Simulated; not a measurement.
**B$_{5}$N: a changed input and its effect**

System: B$_{5}$N (I4/mmm, 6 atoms in the cell).
Method of run 1: DFT PBE, scalar-relativistic, plane waves, PAW, no spin polarisation.

The structure was made by a generator, so it may or may not be a known phase. Text and figures count atoms from 1; the logs count them from 0 in places.

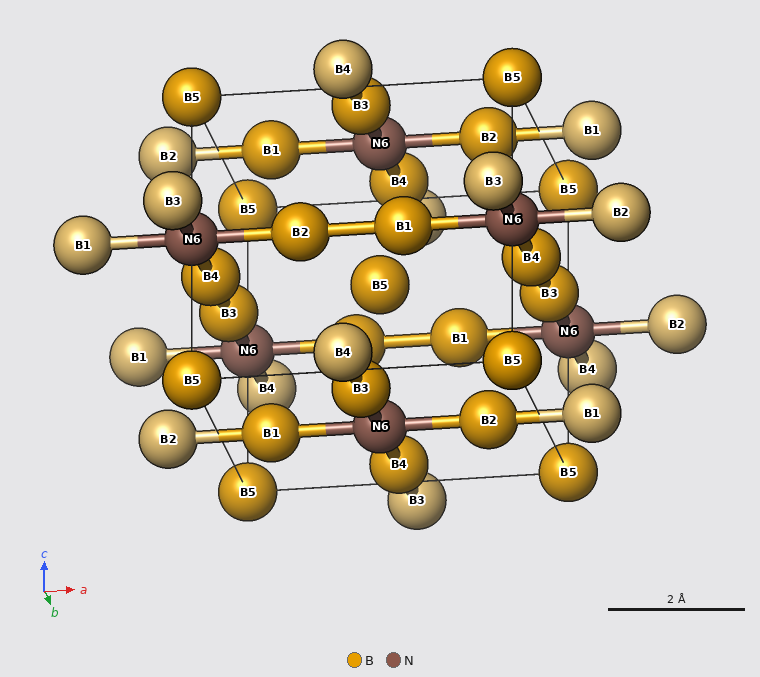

Fig. 1: The structure as given in the input (ball-and-stick view of the cell 2 times as large as that of the calculation, set on its symmetry axes, seen at an oblique angle; neighbours outside the cell are drawn fainter; atoms are numbered from 1 in the order of the input). An atom can appear more than once, as a periodic image.

## Input file, run 1
```yaml
crystal:
  lattice:
    - [-2.39776121, 2.39776121, 2.22485562]
    - [2.39776121, -2.39776121, 2.22485562]
    - [2.39776121, 2.39776121, -2.22485562]
  atoms:
    - { symbol: B, position: [0.5, 0.16082109, 0.66082109] }
    - { symbol: B, position: [0.5, 0.83917891, 0.33917891] }
    - { symbol: B, position: [0.16082109, 0.5, 0.66082109] }
    - { symbol: B, position: [0.83917891, 0.5, 0.33917891] }
    - { symbol: B, position: [0.0, 0.0, 0.0] }
    - { symbol: "N", position: [0.5, 0.5, 0.0] }
basis:
  ecutwfc: 420
kpoints:
  mp_grid: { grid: [6, 6, 6] }
hamiltonian:
  xc: pbe
scf:
  occupations: { method: gaussian, width: 0.1 }
  lower_state_search: "off"
output:
  forces: true
  stress: true
  eigenvalues: true
```

Command:
```bash
dft run input.yaml --threads 1 --pin off --max-ram 2560MiB --backend cpu --events-out ev --progress --plain --runs-dir out
```

Hardware: 1 thread of Arm Neoverse V1, 24 GiB of memory available, shared host.

## Output, shortened to warnings, some set-up lines, iterations and results (run 1)
```
Basis set: ecut = 420 eV, 1003 PW (Γ), exchange–correlation on 60×60×60 points (8 copies of the dense FFT grid, shifted against one another)
Symmetry: 16 space group operations
k-points: 30 of 216
Initial density: superposition of atomic densities (neutral atoms: chi_scale 0, normalization atom), corrected by the library's trained network
[...]
SCF iter   1: F=—  HF=-1153.065243 eV  |F-HF|=—  |Δ(HF+E_count)|=         —  Δρ=9.64e-3  dr2=4.83e-2  ethr=1.77e-3  ⟨swp⟩=5.4  Hψ=2383  notcnv=0
SCF iter   2: F=—  HF=-1153.056156 eV  |F-HF|=—  |Δ(HF+E_count)|=   9.09e-3  Δρ=5.40e-3  dr2=1.29e-2  ethr=2.41e-4  ⟨swp⟩=1.0  Hψ=720  notcnv=0
SCF iter   3: F=—  HF=-1153.052932 eV  |F-HF|=—  |Δ(HF+E_count)|=   3.22e-3  Δρ=1.50e-3  dr2=1.37e-3  ethr=6.45e-5  ⟨swp⟩=2.6  Hψ=756  notcnv=0
SCF iter   4: F=—  HF=-1153.052641 eV  |F-HF|=—  |Δ(HF+E_count)|=   2.92e-4  Δρ=3.37e-4  dr2=3.71e-5  ethr=6.83e-6  ⟨swp⟩=2.1  Hψ=662  notcnv=0
SCF iter   5: F=—  HF=-1153.052649 eV  |F-HF|=—  |Δ(HF+E_count)|=   8.56e-6  Δρ=3.47e-5  dr2=6.39e-7  ethr=1.86e-7  ⟨swp⟩=2.5  Hψ=738  notcnv=0
SCF iter   6: F=-1153.052649 eV  HF=-1153.052649 eV  |F-HF|=2.63e-9  |Δ(HF+E_count)|=   2.48e-8  Δρ=1.05e-5  dr2=3.45e-8  ethr=5.00e-10  ⟨swp⟩=8.0  Hψ=2400  notcnv=0
SCF 1 converged in 6 iterations: F = -1153.052649 eV  dr2 = 3.45e-8
SCF converged after 6 iterations
Free energy (F): -1153.052649 eV
Harris-Foulkes:  -1153.052649 eV  (|F-HF|=2.63e-9)
Internal energy: -1153.048457 eV  (E = F + TS)
E sigma→0 (E₀):  -1153.050553 eV
Entropy (-TS):   -0.004193 eV (-0.699 meV/atom)
Fermi energy:    8.995223 eV
--- Per-component energies (eV) ---
  E_band       = 21.412903
  E_kinetic    = 343.843502
  E_local      = -341.145587  (includes V_loc(G=0)·N_el)
  E_nonlocal   = 109.895653
  E_hartree    = 97.474768
  E_xc         = -211.235121
  E_vxc        = -254.785967  (∫ρ·V_xc dr)
  E_paw        = -518.998919  (= ΣΔE_a)
  E_vpaw       = -31.343971  (= ΣTr[D̂ρ^β])
  E_aug_tail   = 0.000083  (compensation charges beyond the density's cutoff)
  E_ewald      = -632.882836
  E_smearing   = -0.004193  (= −TS)
  E_closure    = -0.000000  (closes the sum)
  Σ components = -1153.052649   (vs F -1153.052649, Δ=0.00e0)
--- Forces (eV/Å), atoms counted from 1 ---
  atom   1  B      1.18878124     0.00000000     0.00000000
  atom   2  B     -1.18878124     0.00000000    -0.00000000
  atom   3  B     -0.00000000     1.18878124     0.00000000
  atom   4  B     -0.00000000    -1.18878124     0.00000000
  atom   5  B     -0.00000000     0.00000000     0.00000000
  atom   6  N      0.00000000     0.00000000     0.00000000
  max |Σ_I F_I| component: 6.94e-18 eV/Å
--- Stress (GPa, compression-positive) ---
      -18.588824      -0.000000       0.000000
       -0.000000     -18.588824       0.000000
        0.000000       0.000000       1.013995
  P = ⅓ Tr σ = -12.0546 GPa (-120.546 kbar)
```

For run 2 the input was changed thus:
```diff
-    - { symbol: "N", position: [0.5, 0.5, 0.0] }
+    - { symbol: "N", position: [0.5, 0.5, 0.0], spin: 1.0 }
+  populations: true
+magnetization:
+  spin_polarized: true
```

Predict how the results change.

The energy is the same within 0.01 meV per atom. With spin allowed, the absolute moment of the cell comes to 0.00 μB. The SCF takes 14 iterations against 6. The two runs start from different initial densities, which also moves the count.

## Output, shortened to warnings, some set-up lines, iterations and results (run 2)
```
WARN: the starting moments were not kept: the SCF closed with an absolute magnetisation of 2.2e-6 μB, where they sum to 1 μB in size (1 site). That is at most 0.1 of that sum. Measured as dr2_m measures the in/out step, that magnetisation stands 5.1e-13 eV from none, at or under the dr2_threshold of 1.0e-7 eV: it is no larger than a step whose dr2_m would equal this threshold. The system may hold …
Basis set: ecut = 420 eV, 1003 PW (Γ), exchange–correlation on 60×60×60 points (8 copies of the dense FFT grid, shifted against one another)
Symmetry: 16 space group operations
k-points: 30 of 216
Initial density: superposition of atomic densities (chi_scale 0.1, normalization cell, long waves kept (reshape's long-wave potential 0.03 eV rms))
[...]
SCF iter   1: F=—  HF=-1154.726326 eV  |F-HF|=—  |Δ(HF+E_count)|=         —  Δρ=5.48e-2 (↑5.48e-2 ↓5.20e-2)  dr2=5.25e0  dr2_m=3.27e-1  M=0.150 μB ∫|m|=0.257 μB  β_m=0.30  …
SCF iter   2: F=—  HF=-1153.916546 eV  |F-HF|=—  |Δ(HF+E_count)|=   8.10e-1  Δρ=3.95e-2 (↑3.95e-2 ↓3.93e-2)  dr2=2.67e0  dr2_m=2.00e-1  M=0.099 μB ∫|m|=0.201 μB  β_m=0.30  …
SCF iter   3: F=—  HF=-1152.992247 eV  |F-HF|=—  |Δ(HF+E_count)|=   9.24e-1  Δρ=1.78e-2 (↑1.60e-2 ↓1.78e-2)  dr2=8.40e-2  dr2_m=1.18e-1  M=0.070 μB ∫|m|=0.160 μB  β_m=0.30  …
SCF iter   4: F=—  HF=-1153.008309 eV  |F-HF|=—  |Δ(HF+E_count)|=   1.61e-2  Δρ=1.30e-2 (↑1.26e-2 ↓1.30e-2)  dr2=2.35e-2  dr2_m=7.11e-2  M=0.053 μB ∫|m|=0.129 μB  β_m=0.30  …
SCF iter   5: F=—  HF=-1153.024467 eV  |F-HF|=—  |Δ(HF+E_count)|=   1.62e-2  Δρ=9.85e-3 (↑9.85e-3 ↓9.40e-3)  dr2=3.19e-3  dr2_m=4.27e-2  M=0.039 μB ∫|m|=0.105 μB  β_m=0.30  …
[... 5 lines ...]
SCF iter  11: F=—  HF=-1153.052650 eV  |F-HF|=—  |Δ(HF+E_count)|=   7.07e-6  Δρ=4.71e-5 (↑2.91e-5 ↓4.71e-5)  dr2=2.47e-6  dr2_m=9.56e-8  M=0.000 μB ∫|m|=0.000 μB  β_m=0.75  …
SCF iter  12: F=-1153.052649 eV  HF=-1153.052649 eV  |F-HF|=2.95e-8  |Δ(HF+E_count)|=   4.14e-7  Δρ=5.28e-6 (↑5.24e-6 ↓5.28e-6)  dr2=1.36e-10  dr2_m=1.29e-8  M=0.000 μB …
SCF iter  13: F=-1153.052649 eV  HF=-1153.052649 eV  |F-HF|=1.03e-10  |Δ(HF+E_count)|=   4.10e-8  Δρ=4.20e-7 (↑3.43e-7 ↓4.20e-7)  dr2=3.01e-11  dr2_m=6.17e-11  M=0.000 μB …
SCF iter  14: F=-1153.052649 eV  HF=-1153.052649 eV  |F-HF|=5.00e-12  |Δ(HF+E_count)|=  1.58e-10  Δρ=7.30e-8 (↑7.30e-8 ↓6.80e-8)  dr2=2.10e-13  dr2_m=2.29e-12  M=0.000 μB …
SCF 1 converged in 14 iterations: F = -1153.052649 eV  dr2 = 2.10e-13
SCF converged after 14 iterations
Magnetization: 0.0000 μB (10.0000 up, 10.0000 down)
Absolute magnetization: 0.0000 μB (∫|ρ↑−ρ↓|, with the PAW one-centre terms)
Spin contamination: 0.0000 ħ² per cell (⟨S²⟩ above its minimum at these occupations)
Per-site moments (μB) at R_I (Å): [(1.1285039295736463e-7, 0.6362574427306662), (1.1285039295847277e-7, 0.6362574427306662), (1.1285039293858804e-7, 0.6362574427306662), (1.1285039294451339e-7, 0.6362574427306662), (-3.33502427981718e-7, 0.91775294325), (-2.801817359292374e-7, 0.670947777759667)]
Free energy (F): -1153.052649 eV
Harris-Foulkes:  -1153.052649 eV  (|F-HF|=5.00e-12)
Internal energy: -1153.048457 eV  (E = F + TS)
E sigma→0 (E₀):  -1153.050553 eV
Entropy (-TS):   -0.004192 eV (-0.699 meV/atom)
Fermi energy:    8.995235 eV
--- Per-component energies (eV) ---
  E_band       = 21.413060
  E_kinetic    = 343.843347
  E_local      = -341.145240  (includes V_loc(G=0)·N_el)
  E_nonlocal   = 109.895516
  E_hartree    = 97.474637
  E_xc         = -211.235111
  E_vxc        = -254.785955  (∫ρ·V_xc dr)
  E_paw        = -518.998854  (= ΣΔE_a)
  E_vpaw       = -31.343965  (= ΣTr[D̂ρ^β])
  E_aug_tail   = 0.000083  (compensation charges beyond the density's cutoff)
  E_ewald      = -632.882836
  E_smearing   = -0.004192  (= −TS)
  E_closure    = -0.000000  (closes the sum)
  Σ components = -1153.052649   (vs F -1153.052649, Δ=0.00e0)
--- Forces (eV/Å), atoms counted from 1 ---
  atom   1  B      1.18876353     0.00000000     0.00000000
  atom   2  B     -1.18876353     0.00000000     0.00000000
  atom   3  B      0.00000000     1.18876353     0.00000000
  atom   4  B      0.00000000    -1.18876353     0.00000000
  atom   5  B     -0.00000000     0.00000000     0.00000000
  atom   6  N      0.00000000     0.00000000    -0.00000000
  max |Σ_I F_I| component: 2.29e-16 eV/Å
--- Stress (GPa, compression-positive) ---
      -18.588533       0.000000       0.000000
        0.000000     -18.588533      -0.000000
        0.000000      -0.000000       1.013803
  P = ⅓ Tr σ = -12.0544 GPa (-120.544 kbar)
--- Löwdin populations: 6 sites ---
  site symbol       q [e]    m [muB]
     0      B      2.8868     0.0000
     1      B      2.8868     0.0000
     2      B      2.8868     0.0000
     3      B      2.8868     0.0000
     4      B      3.0538    -0.0000
     5      N      5.2793    -0.0000
  spilling = 0.005986 (of n_electrons = 20.000000)
```

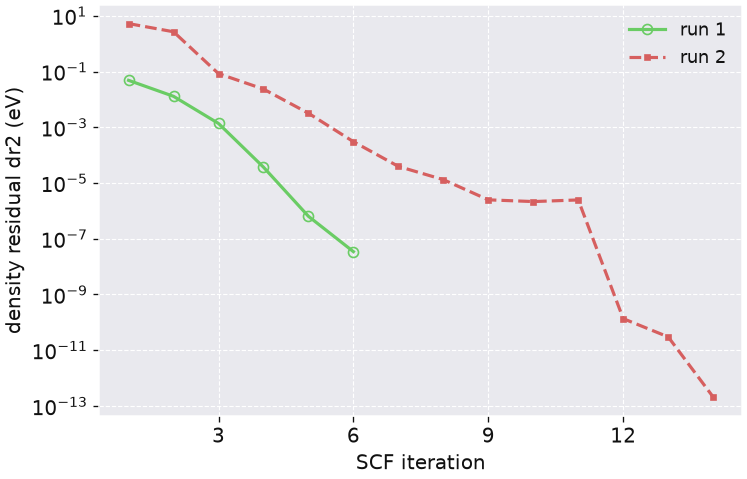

Fig. 2: Convergence of the two runs: density residual dr2 against the SCF iteration. Run 1 takes 6 iterations in all, and run 2 takes 14.

## The two runs side by side

| quantity | run 1 | run 2 |
| --- | --- | --- |
| outcome | converged | converged |
| free energy per atom (eV) | −192.1754 | −192.1754 |
| energy per atom, smearing taken to zero (eV) | −192.1751 | −192.1751 |
| gap on the mesh (eV) | 0.00 | 0.00 |
| pressure (GPa) | −12.05 | −12.05 |
| largest force (eV/Å) | 1.189 | 1.189 |
| SCF iterations | 6 | 14 |
| irreducible k-points | 30 | 30 |
| plane waves at Γ | 1003 | 1003 |
| net moment of the cell (μB) | – | 0.00 |
| absolute moment of the cell (μB) | – | 0.00 |
| wall time (shared host) | 1.6 s | 6 s |

For run 2: Warnings: starting moments were lost or changed.
